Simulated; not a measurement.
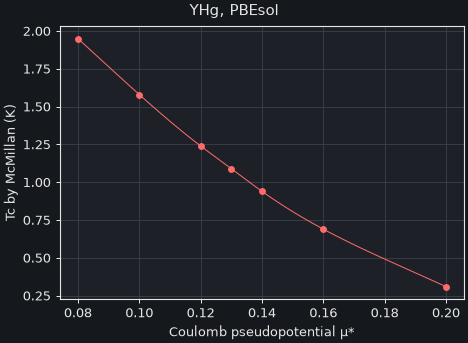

The figure shows the Tc by McMillan against Coulomb pseudopotential μ* for YHg, space group Pm-3m (No. 221) (cell built by us, not taken from a database).

The given structure:
```xyz
2
Lattice="3.6659 0.0000 0.0000 0.0000 3.6659 0.0000 0.0000 0.0000 3.6659" Properties=species:S:1:pos:R:3 pbc="T T T"
Y     0.0000    0.0000    0.0000
Hg    1.8329    1.8329    1.8329
```

Computed with an electronic-structure code: plane-wave density functional theory, PAW datasets, Methfessel-Paxton smearing 0.2 eV: electron-phonon coupling from a displaced supercell and closed forms of the transition temperature against the Coulomb pseudopotential; spin fluctuations left out. Level: PBEsol, no spin polarisation.

- PAW set: soft_2
- wave cutoff: 420 eV
- k mesh: 10×10×10
- supercell: (2, 2, 2)
- fine mesh: 20×20×20

From this curve and the settings, what does the calculation give for the Tc by Allen–Dynes at the same points?

The Tc by Allen–Dynes falls from 2.02 K at Coulomb pseudopotential μ* 0.08 to 0.32 K at 0.20.

| Coulomb pseudopotential μ* | Tc by Allen–Dynes (K) |
| --- | --- |
| 0.08 | 2.02 |
| 0.10 | 1.63 |
| 0.12 | 1.28 |
| 0.13 | 1.12 |
| 0.14 | 0.97 |
| 0.16 | 0.71 |
| 0.20 | 0.32 |

Keep in mind: no spin-orbit coupling, which matters for these elements; not converged in the fine mesh; small supercell, couplings not converged in it.

Run time: the PBEsol phonon run behind this needed 25 s (wall time) on 8 threads of Intel Xeon 6975P-C (Granite Rapids), with a peak memory of 2.9 GiB. Command: `dft run input.yaml --threads 8 --pin off --max-ram 15360MiB --backend cpu --events-out ev --progress --plain --runs-dir out`. The host was shared, so the time is rough. The program was a development build.
